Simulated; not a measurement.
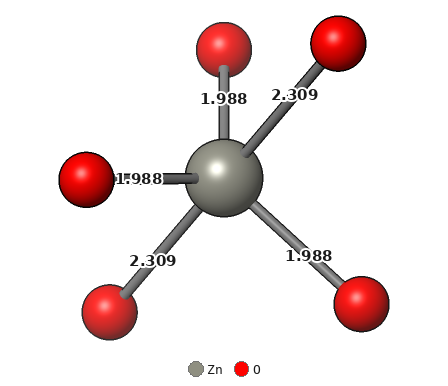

The surroundings of site Zn1 (at 0.333, 0.667, 0.250) in ZnO (P6_3/mmc, No. 194), with bond lengths in Å.

The cell is taken from coordinates from a relaxation with the program, DFT PBE, scalar-relativistic, plane waves, PAW; the starting structure was generated, so it need not be a known form of this composition.

```xyz
4
Lattice="3.4442 0.0000 0.0000 -1.7221 2.9827 0.0000 0.0000 0.0000 4.6177" Properties=species:S:1:pos:R:3 pbc="T T T"
Zn    0.0000    1.9885    1.1544
Zn    1.7221    0.9942    3.4633
O     1.7221    0.9942    1.1544
O     0.0000    1.9885    3.4633
```

Bond valence s = exp((R0 − d)/b), R0 fitted to published crystal structures with b = 0.37 Å; R0 in Å: Zn2+–O 1.689.

Question: Calculate the bond-valence sum of Zn1 from the bonds drawn.

Answer: 3 × 0.446 + 2 × 0.187 = 1.71 v.u., against a formal valence of 2: underbonded (bonds long for this ion) by 0.29.

Question: And over the whole structure?

Answer:
```json
{"site": "Zn1", "x, y, z": "0.333, 0.667, 0.250", "formal valence": "+2", "bond-valence sum": "1.73", "difference": "-0.27"}
{"site": "O1", "x, y, z": "0.667, 0.333, 0.250", "formal valence": "−2", "bond-valence sum": "1.73", "difference": "-0.27"}
```

These sums include all anions within 5 Å. The global instability index (root mean square of the differences over all atoms) is 0.27 v.u.: above 0.2, which by the usual rule of thumb marks a strained structure, or a parameter that doesn't suit the bond. Cells relaxed with PBE tend to have slightly long bonds, which would lower such sums; a cell held at other lengths needn't follow.

The PBE cell relaxation behind this (4 atoms in its input) took 10 s of wall time on one thread of Arm Neoverse V1, with a peak memory of 0.34 GiB. Launch command: `dft run input.yaml --threads 1 --pin off --max-ram 2048MiB --backend cpu --events-out ev --progress --plain --runs-dir out`. The host was shared, so the time is rough. The program was a development build.
